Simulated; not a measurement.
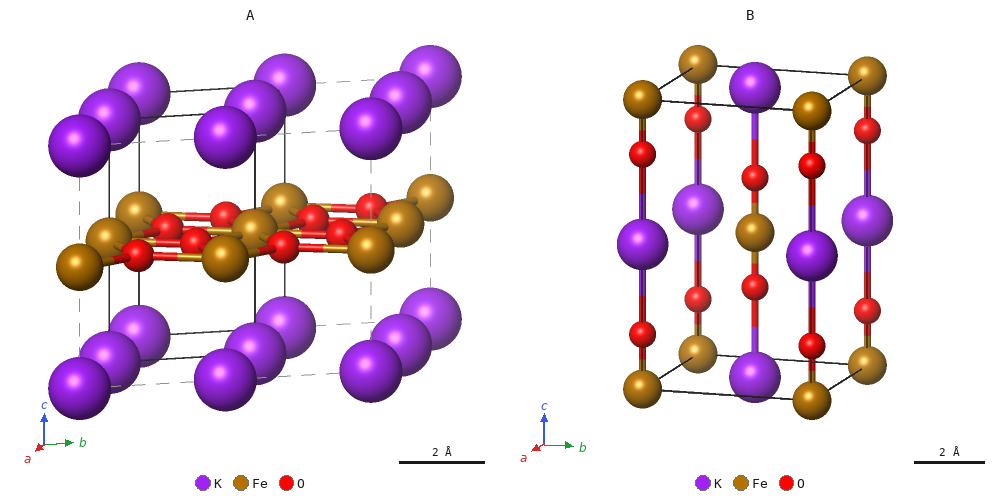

Two structures of KFeO$_{2}$, each relaxed to rest (conventional cells in solid outline, small ones repeated, not to one scale). Method: DFT PBE, scalar-relativistic, plane waves, PAW, with collinear spins.

What are A and B?

A: 4 atoms a cell on a primitive hexagonal lattice, P6/mmm. B: 8 atoms a cell on a body-centred tetragonal lattice, I4/mmm.

Which structure is more stable?

B is lower, by 448 meV/atom at this level of theory (energies at zero smearing). Volumes: A 16.9, B 28.5 Å³/atom.

One or both may be structure types tried for this composition rather than known phases.

Of two timed runs behind this (PBE cell relaxation), the shorter took 44 s of wall time and the longer 78 s, on one thread of Intel Xeon 6975P-C (Granite Rapids). Shared hosts; development build.
